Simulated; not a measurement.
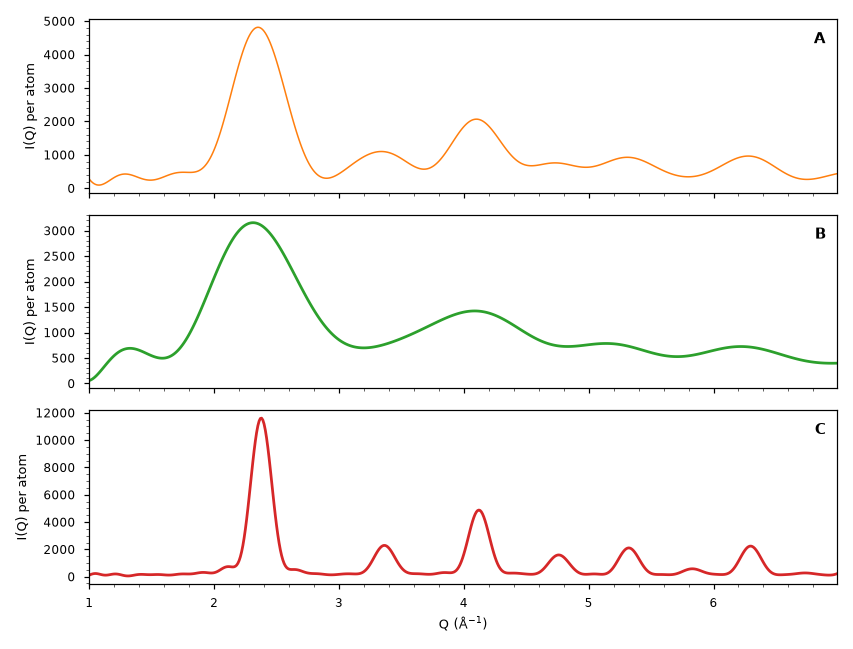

X-ray scattering of spheres cut from the crystal structure of Sb (Im-3m, a = 3.732 Å, b = 3.732 Å, c = 3.732 Å, α = 90.00°, β = 90.00°, γ = 90.00°), calculated atom by atom with the Debye equation (B = 0.5 Å², no relaxation of the surface). Basis of the simulation: the geometry relaxed with the program, DFT, PBEsol, plane waves (420 eV) with PAW, scalar-relativistic; the starting structure was generated, so it need not be a known form of this composition.

The spheres are 10, 14 and 36 Å across. Which curve is which?

Answer. curve A: 14 Å (59 atoms); curve B: 10 Å (15 atoms); curve C: 36 Å (941 atoms). Peak widths go roughly as 2π/D, so the largest sphere has the sharpest peaks.

Index the main peaks of the largest sphere.

Answer. Q ≈ 2.38 Å⁻¹: 110; Q ≈ 3.36 Å⁻¹: 200; Q ≈ 4.12 Å⁻¹: 211; Q ≈ 4.76 Å⁻¹: 220; Q ≈ 5.32 Å⁻¹: 310; Q ≈ 6.30 Å⁻¹: 321.

The PBEsol relaxation behind this took 1.8 s of wall time on 2 threads of AMD EPYC 9R45 (Zen 5). Launch command: `dft run input.yaml --threads 2 --pin off --max-ram 5120MiB --backend cpu --events-out ev --progress --plain --runs-dir out`. The host was shared with other jobs. The program was a development build.
